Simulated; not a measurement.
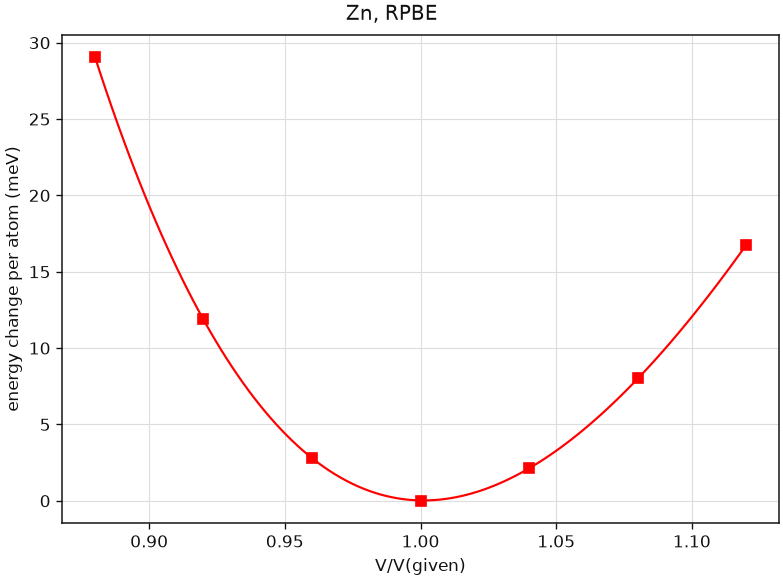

The plot gives the computed energy change per atom against V/V(given) for Zn, space group Fd-3m (No. 227).

Starting cell:
```
CELL_PARAMETERS angstrom
0.00000 2.98636 2.98636
2.98636 0.00000 2.98636
2.98636 2.98636 0.00000
ATOMIC_POSITIONS crystal
Zn 0.12500 0.12500 0.12500
Zn 0.87500 0.87500 0.87500
```

How it was computed, with an electronic-structure code: plane-wave DFT, scalar-relativistic PAW made under PBE with cores redone for the functional, no dispersion; the given relaxed cell is scaled uniformly, energy at zero smearing counts from the unscaled cell, pressure at the given Fermi-Dirac smearing is positive in compression. Level: RPBE, no spin polarisation.

| setting | value |
| --- | --- |
| wave cutoff | 420 eV |
| smearing width | 0.1 eV |
| k mesh | 10×10×10 |

V(given) is 26.63 Å³/atom.

This calculation gives: equilibrium volume 26.66 Å³/atom and bulk modulus 18.1 GPa.

Now the level changes from RPBE to LDA, each curve being scaled from that level's own relaxed cell. The second calculation uses k mesh 11×11×11. Predict the effect.

The equilibrium volume falls from 26.66 to 21.33 Å³/atom (−20 %) and the bulk modulus rises from 18.1 to 42.6 GPa (+135 %). As usual, the local density approximation binds more tightly than this gradient-corrected functional.

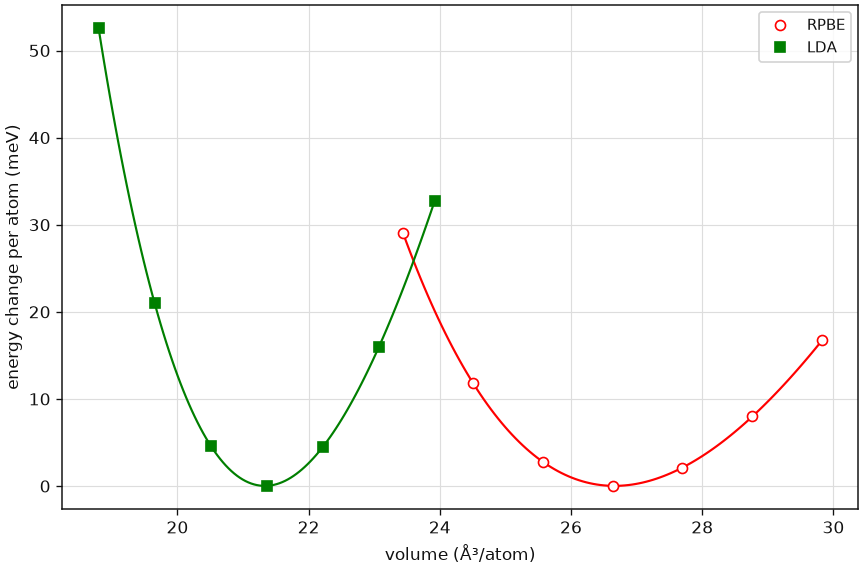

The two results together.

V0 and the bulk modulus come from third-order Birch–Murnaghan fits.

Time and hardware: 14 timed runs behind this (inputs of 2 atoms) took 0.46 to 1.7 s of wall time each (median 1.1 s), on 2 threads of AMD EPYC 9R45 (Zen 5) or Intel Xeon Platinum 8375C (Ice Lake). The hosts were shared, so the times are rough. The program was a development build.
